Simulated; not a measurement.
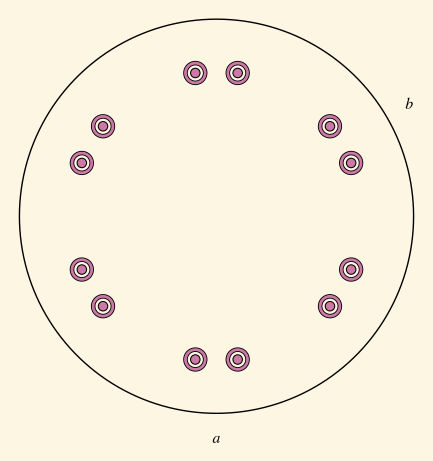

Stereographic projection: filled dots lie in the upper hemisphere, open rings in the lower. The c axis points at the viewer. The poles are all faces of one general form. Computed from the symmetry operations of a computed or model structure of composition LuBi, which need not be its known form.

Name the crystal class.

6/mmm (D6h), order 24, hexagonal system: one sixfold axis, six twofold axes, seven mirror planes, an inversion centre.

Can such a crystal be piezoelectric, pyroelectric or chiral?

It is centrosymmetric, so neither piezoelectric nor pyroelectric; it is not chiral.

Time and hardware: the PBEsol fixed-volume relaxation behind this (4 atoms in its input) took 11 s on 4 threads (processor not recorded). The program was a development build.
